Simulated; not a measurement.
The coordinates of a crystal:

```
CELL_PARAMETERS angstrom
-5.23849 0.04716 -0.05897
2.54259 5.20868 -2.51816
2.57795 -5.21205 -7.52586
ATOMIC_POSITIONS crystal
Th 0.00000 0.00000 0.00000
Th 0.54280 0.51863 0.51416
Th 0.75916 0.25176 0.25245
Th 0.63195 0.36805 0.87742
Th 0.25980 0.76057 0.75585
Th 0.89701 0.13589 0.62519
Th 0.12395 0.88079 0.37213
Th 0.37680 0.63652 0.11837
```

> Work out the structure from the coordinates.

The element is thorium. Space group: P1, with no symmetry beyond the lattice. It is a distorted form of a face-centred cubic structure, space group Fm-3m (No. 225) within 0.45 Å: face-centred cubic (Cu type). The cell holds eight atoms. About every Th there are twelve Th in a distorted cuboctahedral arrangement at 3.50 to 3.85 Å. The bonds build a three-dimensional framework.

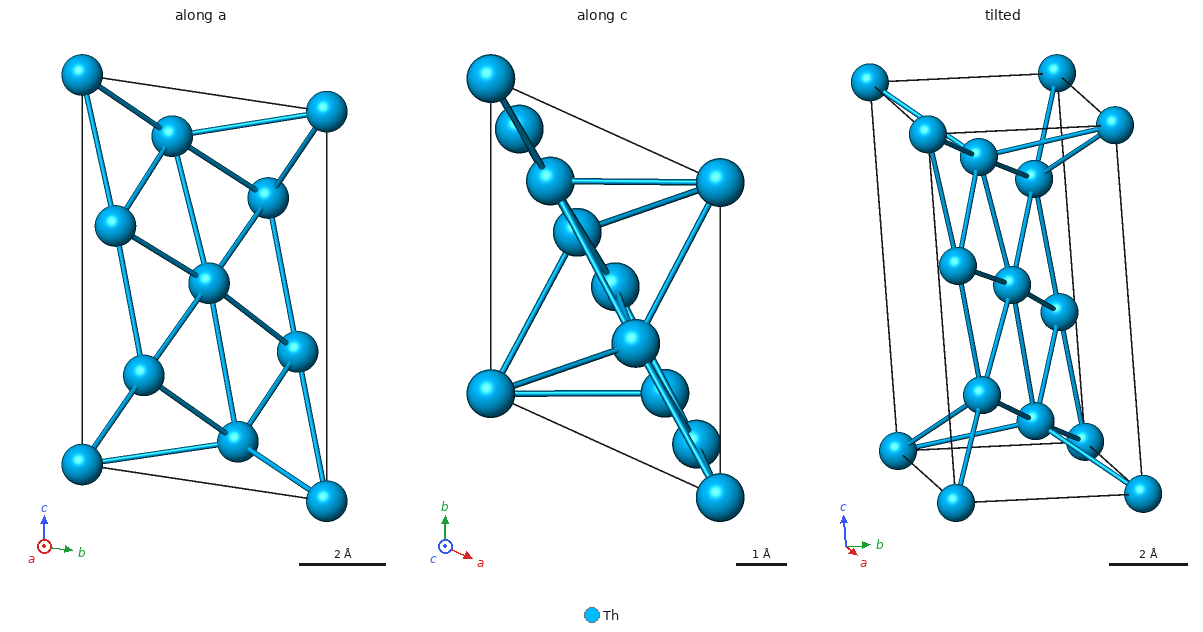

Drawn in the ball-and-stick manner and seen along the a axis, along the c axis and slightly off an axis. Atoms at the boundary of the unit cell (the box) are drawn once for each face, edge or corner they touch.

What is drawn is a known structure type with the cell strained and the atoms shaken on purpose; it hasn't been relaxed. It was the input of a calculation with the program.

Cost: the run behind this (8 atoms in its input) took 82 s (wall time) on 2 threads (processor not recorded). The program was a development build.
